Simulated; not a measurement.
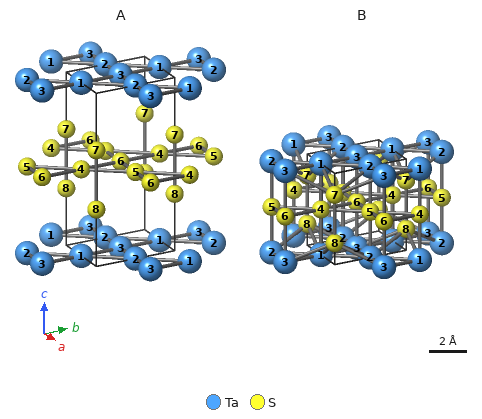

Two geometries of crystalline Ta3S5 (a generated structure, set up in P6/mmm) (coarse preliminary run), drawn at one scale. One is the start of a relaxation, the other its converged end. Style: ball-and-stick. Shown: the cell of the calculation, slightly off an axis.

Computed with an electronic-structure code, DFT PBE, scalar-relativistic, plane waves, PAW. (plane-wave cutoff 420 eV; k-point mesh 3 × 3 × 2; occupations gaussian; smearing width 0.1 eV; collinear spin; cell and atoms relaxed; force threshold 0.04 eV/Å; at most 70 steps)

Question: Which one is relaxed?

Answer: Structure B is the relaxed one. After 17 accepted moves (18 points after the start) the energy has fallen by 2310 meV per atom. The largest force component goes from 0.066 to 0.0062 eV/Å. Pressure: −10.76 GPa at the start and 0.16 GPa at the end. At 1 point the geometry stayed and the basis and grid were re-selected for the new cell (energy shift of 0.5 meV per atom at most each time). The largest moves relative to the cell, 0.48 Å, are those of S7 and S8. S8 goes along −c. Ta stays in place. The volume changes by −56.2 %, with a = b 6.086 → 5.550 Å (−8.8 %), c 9.603 → 5.059 Å (−47.3 %). Near-neighbour distances that change, for instance: S7–S8 6.321 → 2.379 Å, Ta1–S4 4.802 → 2.530 Å, Ta1–S7 4.387 → 3.019 Å, S7–S8 (another image) 3.282 → 2.681 Å. New near contacts form: S7–S8 (6.32 → 2.38 Å), Ta1–S4 (4.80 → 2.53 Å), Ta1–S7 (4.39 → 3.02 Å), Ta1–S8 (4.39 → 3.02 Å). The space group stays P6/mmm (No. 191). The program noted that the starting moments weren't kept. Cost: 4 min on 1 thread of Arm Neoverse V2, on a shared host, peak memory 0.63 GiB.
